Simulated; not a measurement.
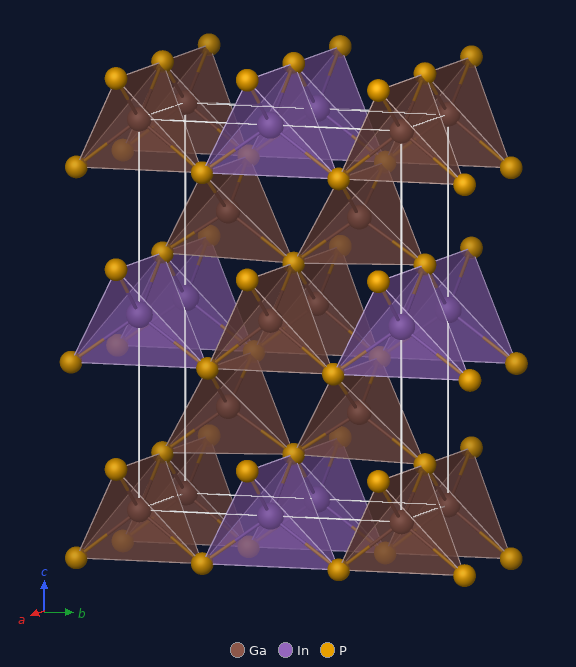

The crystal in a polyhedral representation, seen slightly off an axis. The parallelepiped is the conventional unit cell. Some atoms of the next cells are drawn as well.

InGa$_{3}$P$_{4}$, space group Amm2 (No. 38), a = 3.933 Å, b = 7.878 Å, c = 11.152 Å, α = 90.00°, β = 90.00°, γ = 90.00°. Its origin is a structure type filled with these elements by a generator (whether the compound takes this form wasn't checked). Earlier steps of the study may have refined or changed the cell and positions. An electronic-structure calculation with the program was run on it.

This one geometry was computed with an electronic-structure code (DFT, plane waves, PAW) at five levels of theory: HSE06, r2SCAN, PBE, PBE with spin-orbit coupling and PBE0. It was relaxed beforehand with r2SCAN.

**Which level gives the highest pressure at this volume, and what does that say about its equilibrium volume?**

Highest: PBE (2.2 GPa) and PBE with spin-orbit coupling (2.2 GPa), which points to the largest equilibrium volume. Lowest, with the smallest volume: HSE06 (0.4 GPa), r2SCAN (0.0 GPa) and PBE0 (0.1 GPa). Levels within 0.5 GPa of each other can't be told apart.

**How does the band gap change with the level of theory?**

PBE with spin-orbit coupling: a gap of 1.04 eV, direct; PBE: a gap of 1.06 eV, direct; r2SCAN: a gap of 1.48 eV, direct; HSE06: a gap of 1.94 eV, direct; PBE0: a gap of 2.61 eV, direct.

**Collect the results in a table.**

| level | cutoff (eV) | k-mesh of the run's cell | gap (eV) | pressure (GPa) |
| --- | --- | --- | --- | --- |
| HSE06 | 420 | 4×2×2 | 1.94 | 0.4 |
| r2SCAN | 500 | 6×4×4 | 1.48 | 0.0 |
| PBE | 420 | 6×4×4 | 1.06 | 2.2 |
| PBE with spin-orbit coupling | 420 | 6×4×4 | 1.04 | 2.2 |
| PBE0 | 420 | 4×2×2 | 2.61 | 0.1 |

Gaps are taken on the k-mesh or band path of each run.

Time and hardware: 5 timed runs behind this (inputs of 8 atoms) took 12 to 53 s of wall time each (median 28 s), on 2 threads of AMD EPYC 7R13 (Zen 3), plus one NVIDIA H100 GPU for 3 of the runs. For example: r2SCAN single point, 22 s on 2 threads; PBE band structure, 28 s on 2 threads; HSE06 single point, 35 s on one NVIDIA H100 GPU, with 2 threads; PBE0 single point, 53 s on one NVIDIA H100 GPU, with 2 threads. Each time covers all that its run computed. The hosts were shared, and the program was a development build.
